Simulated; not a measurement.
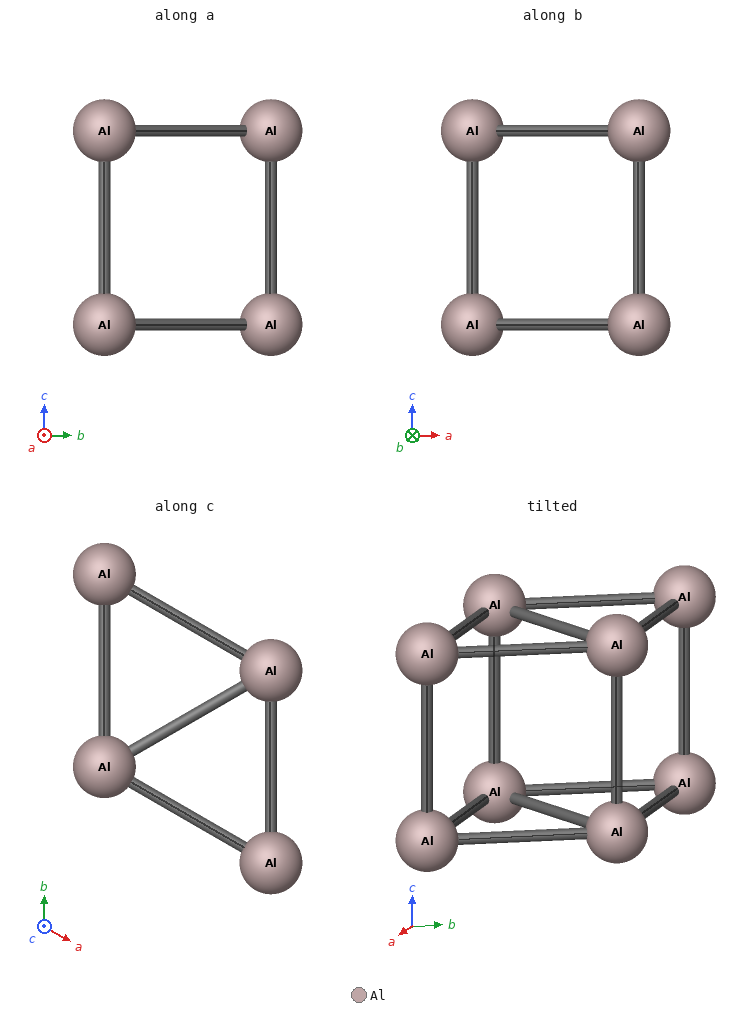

Structure drawing (ball-and-stick), viewed along the a axis, along the b axis, along the c axis and slightly off an axis. Lines trace the edges of the conventional unit cell.

Lattice parameters: a = 2.781 Å, b = 2.781 Å, c = 2.803 Å, α = 90.00°, β = 90.00°, γ = 120.00°.

### Convert the drawing into a table of Wyckoff sites.

Space group P6/mmm (No. 191).
```tsv
atom	site	x	y	z
Al	1a	0.0000	0.0000	0.0000
```

Origin of the cell: a structure type filled with this element by a generator (whether the element takes this form wasn't checked). The geometry was optimised with DFT PBE, scalar-relativistic, plane waves, PAW.

Time and hardware: the PBE cell relaxation behind this took 28 s of wall time on one thread (processor not recorded). The program was a development build.
